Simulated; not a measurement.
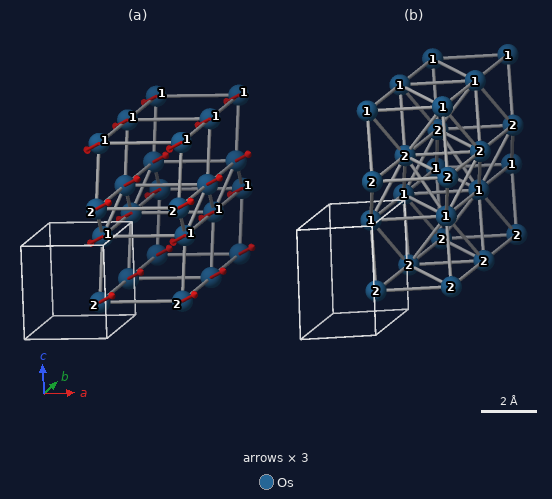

The structure of crystalline Os (built on the random type) (coarse preliminary run) before (left) and after (right) a relaxation, at one scale. The red arrows give the displacements (the part carried along by the change of the cell is left out), magnified 3 times.

A ball-and-stick model of the cell of the calculation, repeated 2 × 3 × 2 with one cell outlined, seen slightly off an axis.

Case: random cell without symmetry.

Theory: DFT PBE, scalar-relativistic, plane waves, PAW. (plane-wave cutoff 420 eV; k-point mesh 6 × 6 × 4; occupations gaussian; smearing width 0.1 eV; no spin polarisation; cell and atoms relaxed; force threshold 0.04 eV/Å; at most 70 steps)

> Describe what moved and what it gained.

The largest moves relative to the cell, 0.41 Å, are those of Os1 and Os2. Os1 goes roughly along [−2 2 −1]. Cell: a 3.025 → 2.767 Å (−8.5 %), b 2.761 → 2.767 Å (+0.2 %), c 3.760 → 4.316 Å (+14.8 %), α 95.3° → 90.0°, β 90.5° → 90.0°, γ 69.2° → 60.0°. Volume −2.1 %. Near-neighbour distances that change, for instance: Os1–Os2 3.576 → 2.685 Å, Os1–Os2 (another image) 1.926 → 2.685 Å, Os1–Os1 3.294 → 2.767 Å, Os1–Os2 (another image) 2.189 → 2.684 Å. New near contacts form: Os1–Os2 (3.58 → 2.68 Å). The space group (tolerance 0.01 Å) goes from P-1 (No. 2) to P6_3/mmc (No. 194). The energy falls by 4074 meV per atom in 8 accepted moves (10 points after the start). The largest force component goes from 19 to 0.0018 eV/Å. Pressure: 136.27 GPa at the start and 0.12 GPa at the end. At 2 points the geometry stayed and the basis and grid were re-selected for the new cell (energy shift of 5.5 meV per atom at most each time).

Limits of the set-up: the k-point mesh may be coarse for a cell with partly filled bands.

The PBE cell relaxation behind this (2 atoms in its input) needed 14 s of wall time on one thread (processor not recorded). The program was a development build.
